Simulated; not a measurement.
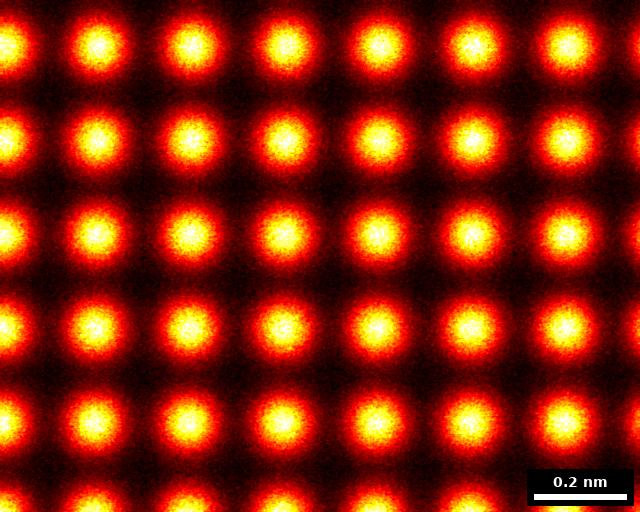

Z-contrast image of Ti. The image is simulated as a sum over atoms of Z^1.7, blurred by a 1.00 Å probe (no channelling). The probe carries 15 % of its weight in a tail 2.5 times as wide. Shot noise and a slight drift were added.

### What two-dimensional lattice does the image show, and how large is its cell?

The pattern repeats on a square net with a repeat of 2.1 Å.

### What is the plane group of the image?

p4mm: fourfold points with mirror lines through them along the axes and the diagonals.

### How many columns does the smallest repeating cell hold, and how many levels of brightness?

1 column in the primitive cell of 4.2 Å², all of one brightness.

The crystal is Ti (Fm-3m, No. 225) seen along [001]. Atomic positions: a calculation's starting geometry; the starting structure was generated, so it need not be a known form of this composition.

Timing: the PBE single point behind this took 6.4 s on 2 threads (processor not recorded). The program was a development build.
